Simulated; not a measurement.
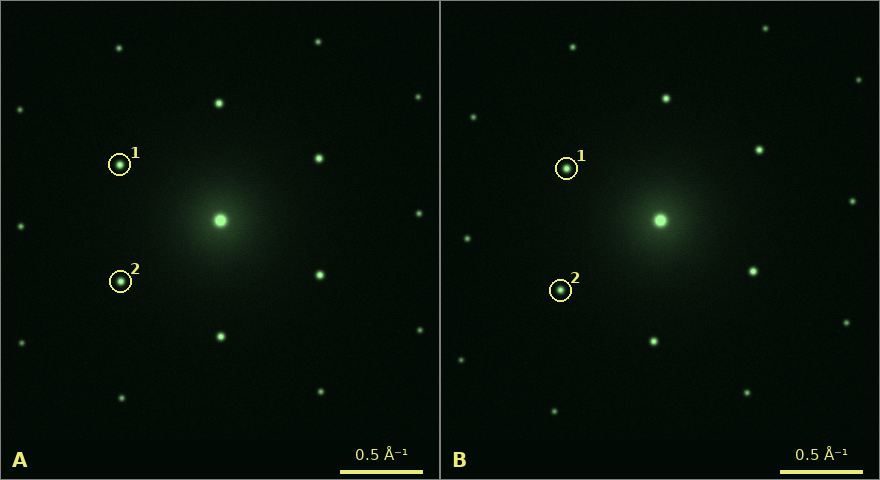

Kinematic electron diffraction patterns (300 kV, B = 0.5 Å², same scale) along [111] of the run's own cell, for the start and the end of one relaxation of NbRu with the program, DFT, PAW plane waves, pbe. k mesh 8×8×8. The start is a generated model structure, and the relaxation ends in the nearest stationary point of its symmetry, not necessarily the ground state. Spot 1 is -2 2 0 and spot 2 is -2 0 2 in both.

Start structure:

```
CELL_PARAMETERS angstrom
4.03689 0.00000 0.00000
0.00000 4.03689 0.00000
0.00000 0.00000 3.87249
ATOMIC_POSITIONS crystal
Ru 0.00000 0.00000 0.00000
Nb 0.00000 0.50000 0.50000
Nb 0.50000 0.00000 0.50000
Ru 0.50000 0.50000 0.00000
```

Which pattern belongs to the start structure, and which to the relaxed one?

Answer. A is the start: its cell gives d(1) = 1.427 Å, d(2) = 1.397 Å and an angle of 60.7°. B is the relaxed structure, with d(1) = 1.530 Å (+7.2 %), d(2) = 1.340 Å (-4.1 %) and 64.0°.

What did the relaxation do to the structure and the energy?

Answer. The volume changed by +1.4 % to 15.99 Å³ an atom; the fractional coordinates hardly changed; the space group stayed P4/mmm (No. 123); the free energy fell by 100 meV an atom. Relaxed cell: a = 4.328 Å, b = 4.328 Å, c = 3.414 Å, α = 90.00°, β = 90.00°, γ = 90.00°.

Timing: the run behind this (4 atoms in its input) took 64 s of wall time on 2 threads of Arm Neoverse V1. The command was `dft run input.yaml --threads 2 --pin off --max-ram 3584MiB --backend cpu --events-out ev --progress --plain --runs-dir out`. The host was shared with other jobs. The program was a development build.
